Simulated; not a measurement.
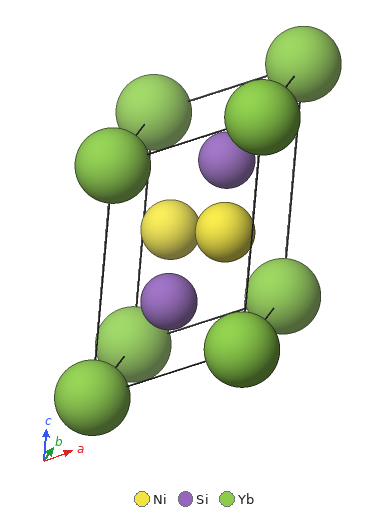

Structure drawing (spheres-only), viewed slightly off an axis. Thin lines show the simulation cell, with boundary atoms drawn in all their periodic places.

```
CELL_PARAMETERS angstrom
0.00000 3.98119 0.00000
3.98119 0.00000 0.00000
1.99060 1.99060 -4.78519
ATOMIC_POSITIONS crystal
Ni 0.75000 0.25000 0.50000
Ni 0.25000 0.75000 0.50000
Si 0.37500 0.37500 0.25000
Si 0.62500 0.62500 0.75000
Yb 0.00000 0.00000 0.00000
```

Computed with DFT, PAW plane waves, r2SCAN. Settings: a plane-wave cutoff of 500 eV, a 6×6×6 mesh of k-points, Fermi-Dirac smearing of 0.025 eV, no spin polarisation (a spin-restricted run, not always the ground state).

What are the atomic charges by Bader's partition?

Answer. Yb +1.49 e; Si -0.23 e; Ni -0.52 e.

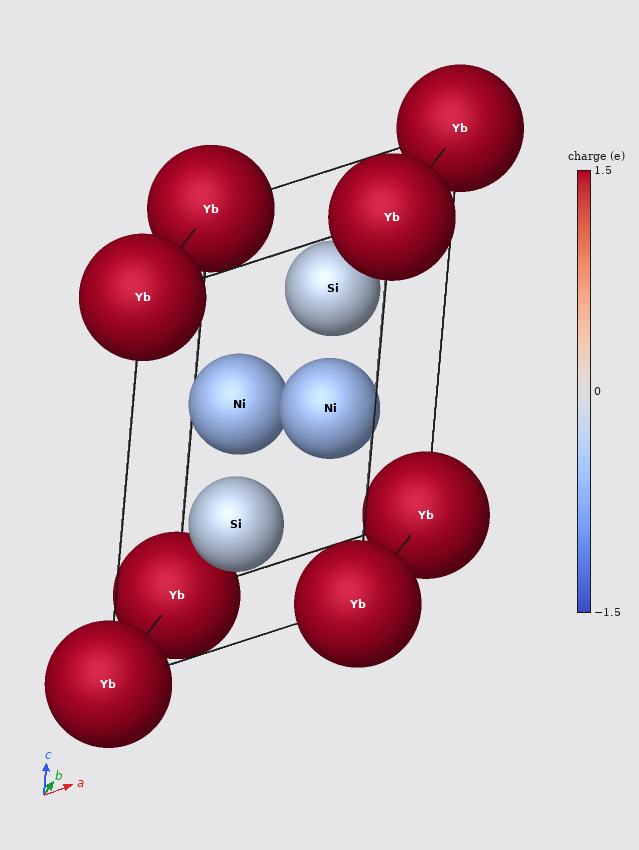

The atoms coloured by those charges.

The structure is a generated cell, made by putting these elements into a known structure type (the compound may or may not exist in this form); no relaxation was done. An electronic-structure calculation with the program was run on it.

At this level of theory the cell isn't at rest (stretched, at -5 GPa and force components up to 0.7 eV/Å), so its distances can differ from those at equilibrium, the more so the softer the solid.

The run behind this (5 atoms in its input) took 64 s of wall time on one thread (processor not recorded). The program was a development build.
